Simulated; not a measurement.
```
CELL_PARAMETERS angstrom
4.21188 0.00000 0.00000
-2.10594 3.64759 0.00000
0.00000 0.00000 17.70553
ATOMIC_POSITIONS crystal
Te 0.00000 0.00000 0.00000
Sb 0.66667 0.33333 0.11387
Sb 0.33333 0.66667 0.88613
Te 0.33333 0.66667 0.21230
Te 0.66667 0.33333 0.78770
Ge 0.00000 0.00000 0.33426
Ge 0.00000 0.00000 0.66574
Te 0.66667 0.33333 0.41348
Te 0.33333 0.66667 0.58652
```

Space group P-3m1; a generated structure, not necessarily the stable one.

All numbers below come from DFT r2SCAN+rVV10, scalar-relativistic, plane waves, PAW.

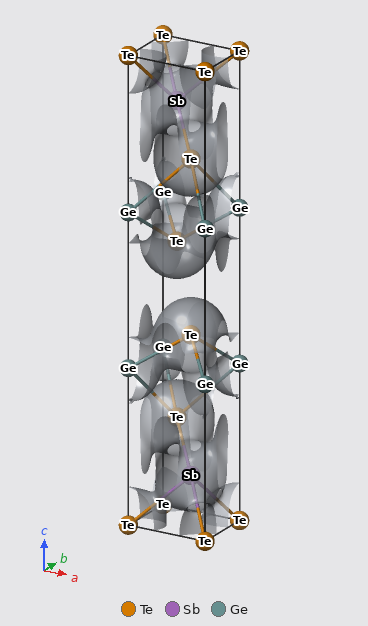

Ge2Sb2Te5. Isosurface of the valence pseudo-density at 0.2 e/Å³ (grey), seen slightly off an axis. Sticks mark near contacts.

The density is the valence pseudo-density of a PAW calculation; it isn't the true density close to the nuclei.

**What does this surface tell about the bonding?**

At this value the density is joined into sheets; it holds about 90 % of the electrons treated as valence (semicore included). It bridges the sampled Ge–Te (2.81 Å), Sb–Te (2.99 Å) and Sb–Te (3.16 Å) contacts, where the density stays above the isovalue. It is pinched off along the sampled Ge–Te (3.25 Å) contacts. On the grid the lowest density along these lines, outside the cores, is 0.35 e/Å³ (Ge–Te, 2.81 Å), 0.32 e/Å³ (Sb–Te, 2.99 Å), 0.24 e/Å³ (Sb–Te, 3.16 Å) and 0.16 e/Å³ (Ge–Te, 3.25 Å).

**Does the calculation give a band gap?**

It has no gap at the Fermi level in this calculation.

The r2SCAN+rVV10 cell relaxation behind this (9 atoms in its input) took 2.2 min of wall time on 8 threads of Arm Neoverse V2, with a peak memory of 2.6 GiB. Command: `dft run input.yaml --threads 8 --pin off --max-ram 24576MiB --backend cpu --events-out ev --progress --plain --runs-dir out`. The host was shared with other jobs. The program was a development build.
